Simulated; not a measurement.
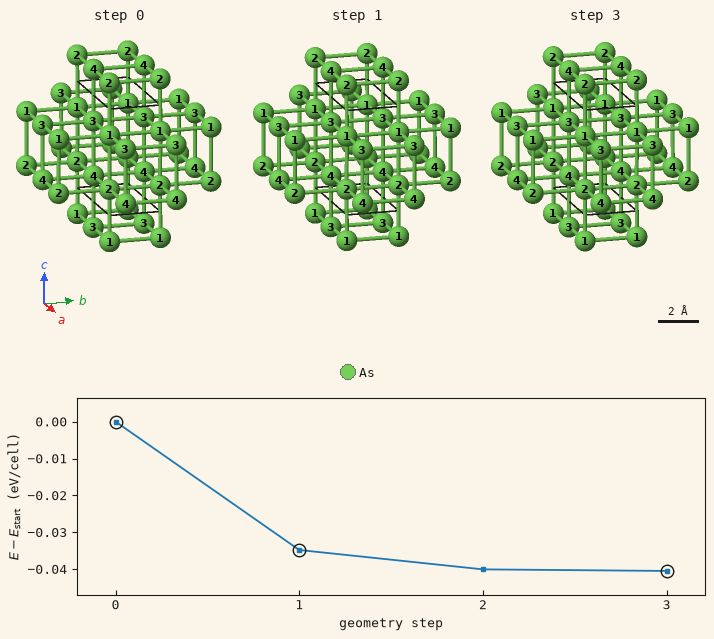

Frames of a relaxation of crystalline As (a generated structure, set up in Pmma), marked on the history of the run. Style: ball-and-stick. Shown: the cell of the calculation, slightly off an axis.

All numbers below come from DFT PBE, scalar-relativistic, plane waves, PAW.

The input:
```yaml
crystal:
  lattice:
    - [5.5618481212, 0.0, 0.0]
    - [0.0, 2.6664873106, 0.0]
    - [0.0, 0.0, 5.5478547645]
  atoms:
    - { symbol: As, position: [0.0049043726, 0.0, 0.7556135747] }
    - { symbol: As, position: [0.9950956274, 0.0, 0.2443864253] }
    - { symbol: As, position: [0.4950956274, 0.0, 0.7556135747] }
    - { symbol: As, position: [0.5049043726, 0.0, 0.2443864253] }
basis:
  ecutwfc: 420
kpoints:
  mp_grid: { grid: [8, 18, 8] }
hamiltonian:
  xc: pbe
scf:
  occupations: { method: gaussian, width: 0.1 }
output:
  forces: true
  stress: true
  eigenvalues: true
relax:
  adjacent_minimum: "off"
  f_tol: 0.01
  max_steps: 80
  cell: { stress_tol: 0.05 }
```

Command:
```bash
dft run input.yaml --threads 1 --pin off --max-ram 2560MiB --backend cpu --events-out ev --progress --plain --runs-dir out
```

### Describe the path.

The run was cut off at its time limit before it had confirmed the relaxation, so the last structure need not be the relaxed one. The largest moves relative to the cell, 0.011 Å, are those of As1, As2, As3 and As4. As1 goes along [−2 0 −1]. The drawn cell changes as follows: a 5.562 → 5.476 Å (−1.5 %), b 2.666 → 2.720 Å (+2.0 %), c 5.548 → 5.474 Å (−1.3 %); the volume changes by −0.9 %. Near-neighbour distances that change, for instance: As1–As3 2.835 → 2.772 Å, As1–As1 2.666 → 2.720 Å, As1–As2 2.837 → 2.788 Å, As1–As2 (another image) 2.712 → 2.687 Å. The space group stays Pmma (No. 51). The energy falls by 40.5 meV per cell of the calculation in 3 geometry steps. Largest force component: 0.027 eV/Å at the start, 0.015 eV/Å at the end. The pressure goes from −0.39 to −0.02 GPa. From step 0 to 1: volume −2.1 %, energy −34.8 meV per cell of the calculation. From step 1 to 3: volume +1.3 %, energy −5.7 meV per cell of the calculation.

The PBE cell relaxation behind this (4 atoms in its input) was stopped at its time limit after 5 min of wall time on one thread of Intel Xeon at 2.5 GHz (Skylake/Cascade Lake), with a peak memory of 0.76 GiB. The host was shared, and the program was a development build.
